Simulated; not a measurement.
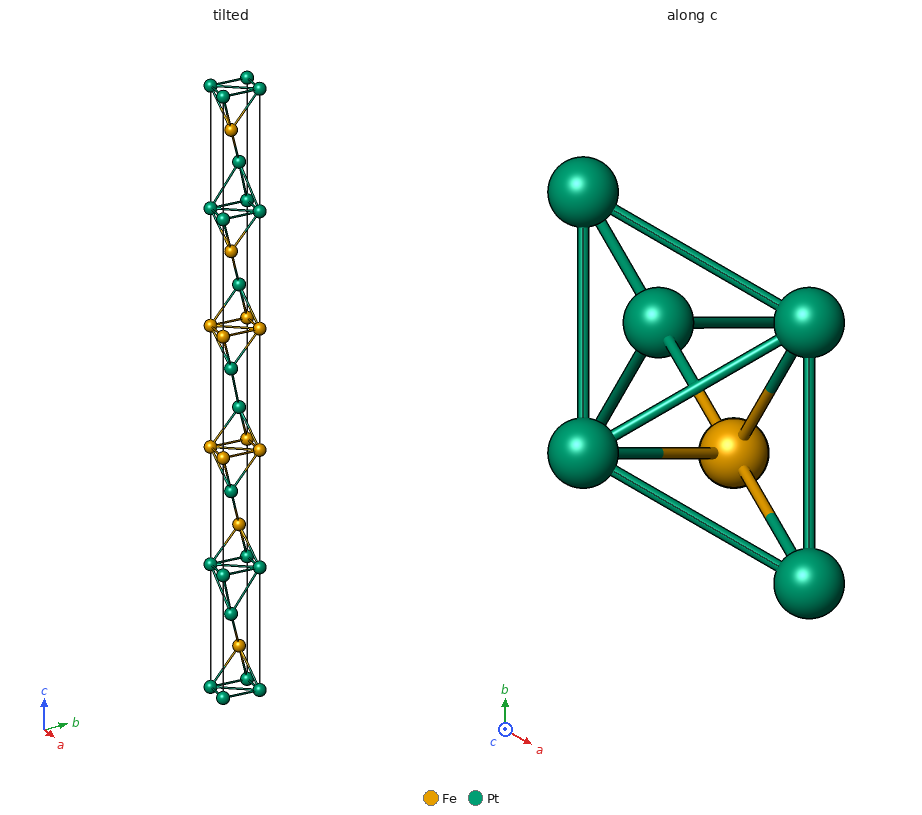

Crystal structure, ball-and-stick style, seen slightly off an axis and along the c axis. The frame is the conventional unit cell; atoms at its boundary are shown with their periodic copies. Cell: a = 2.75 Å, b = 2.75 Å, c = 33.26 Å, α = 90.00°, β = 90.00°, γ = 120.00°.

Origin of the cell: a structure type filled with these elements by a generator (whether the compound takes this form wasn't checked). Earlier steps of the study may have refined or changed the cell and positions. It was run through an electronic-structure code as a DFT input.

**What can be read from this drawing?**

It has the composition Fe$_{2}$Pt$_{3}$. The lattice is rhombohedral (trigonal R) and the space group R-3m (No. 166). Cell content 6 Fe, 9 Pt; Z = 3. The coordination shell of Fe holds six Fe and six Pt in a cuboctahedral arrangement (about 2.7 Å to Fe, 2.6 to 2.7 Å to Pt). Pt takes two kinds of site: 6c with nine Pt and three Fe in a distorted cuboctahedral arrangement (about 2.7 to 2.9 Å to Pt, 2.6 Å to Fe); 3a with six Fe and six Pt in a cuboctahedral arrangement (about 2.7 Å to Fe, 2.7 Å to Pt). The bonds build a three-dimensional framework.

Level of theory and settings: unnamed code, DFT PBE, scalar-relativistic, plane waves, PAW, a cutoff energy of 420 eV, k-points about 0.15 Å⁻¹ apart, Gaussian smearing of 0.1 eV, collinear spins.

**Which atoms carry magnetic moments in this run, and how do they order?**

The state reached is ferromagnetic. Sizes: Fe 3.0 μB and Pt 0.3 μB; net moment 6.9 μB in the run's cell of 5 atoms.

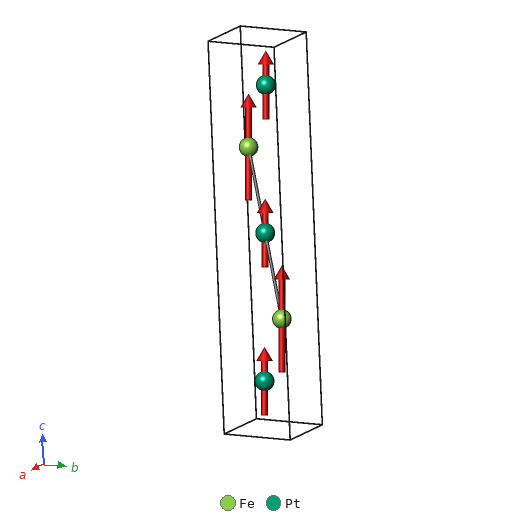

Site moments above 0.25 μB as arrows, small induced ones on non-metal atoms left out (red along the largest or up, blue against, purple across). The run's cell of 5 atoms is drawn in a reduced setting, so axes and origin can differ from the first picture.

**What is the electronic character?**

No gap: in this calculation bands cross the Fermi level.

**List the Bader charges.**

Fe +0.56 e; Pt -0.52 to -0.30 e.

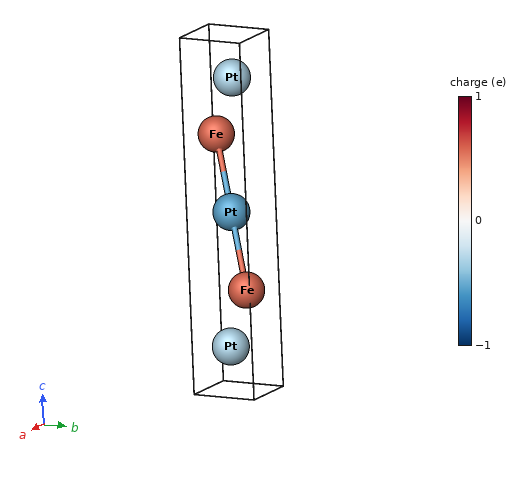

The atoms coloured by those charges. The run's cell of 5 atoms is drawn in a reduced setting, so axes and origin can differ from the first picture.

**Is the structure relaxed at this level of theory?**

Yes. All forces vanish to within 0.01 eV/Å. The pressure is 0.0 GPa, close to zero.

The run behind this (5 atoms in its input, 2 SCF iterations) took 4.8 min on 4 threads of Arm Neoverse N1, with a peak memory of 3.2 GiB. Command: `dft run input.yaml --threads 4 --pin off --max-ram 8192MiB --backend cpu --events-out ev --progress --plain --runs-dir out`. The host was shared, and the program was a development build.
